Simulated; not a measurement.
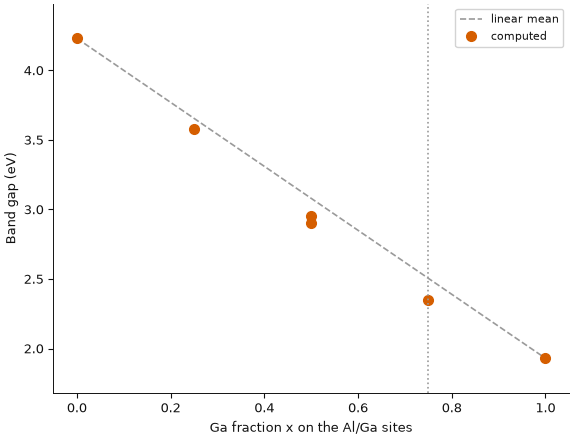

Band gap against composition for ordered alloys between AlN (x = 0) and GaN (x = 1) on the wurtzite lattice, each cell relaxed with r2SCAN. Gaps are the smallest over the k points computed, and direct or indirect in the zone of each ordered cell. PBE, built-in PAW set, no spin polarisation, no spin-orbit coupling.

| cell | x | atoms | space group | volume (Å³/atom) | gap (eV) | kind |
| --- | --- | --- | --- | --- | --- | --- |
| AlN | 0.00 | 4 | P6_3mc | 10.40 | 4.23 | direct |
| Al₃GaN₄ | 0.25 | 8 | Pm | 10.65 | 3.58 | direct |
| AlGaN₂ | 0.50 | 4 | P3m1 | 10.90 | 2.90 | direct |
| AlGaN₂ | 0.50 | 8 | Pmn2_1 | 10.89 | 2.95 | direct |
| AlGa₃N₄ | 0.75 | 8 | P3m1 | 11.13 | 2.35 | direct |
| GaN | 1.00 | 4 | P6_3mc | 11.37 | 1.93 | direct |

### Estimate the gap of AlGa₃N₄ (x = 0.75, 8 atoms, space group Pm).

The linear mean of the end compounds is 2.50 eV; the mean bowing of the other cells, 0.6 eV, turns it into 2.39 eV. The run gives 2.43 eV (direct), 0.07 eV under the mean: a bowing parameter b = (mean − gap)/[x(1 − x)] of 0.4 eV.

The end compounds differ by 3.0 % in lattice parameter (cube root of the volume). Small ordered cells aren't random alloys; their gaps depend on the ordering. LDA, GGA and most meta-GGA functionals understate gaps. Al₃GaN₄, AlGaN₂ and AlGa₃N₄: the cell was built by a generator and needn't be a form met in nature.

Wall time of the runs, where recorded: PBE single point (4 atoms), 2.3 s on 2 threads; PBE band structure (5 runs, 4 to 8 atoms), 2.1 to 20 s each on 2 to 4 threads. They ran on various AMD EPYC, Arm Neoverse and Intel Xeon processors. The times give a sense of scale, and aren't a controlled comparison. The hosts were shared, so the times are rough. The program was a development build.
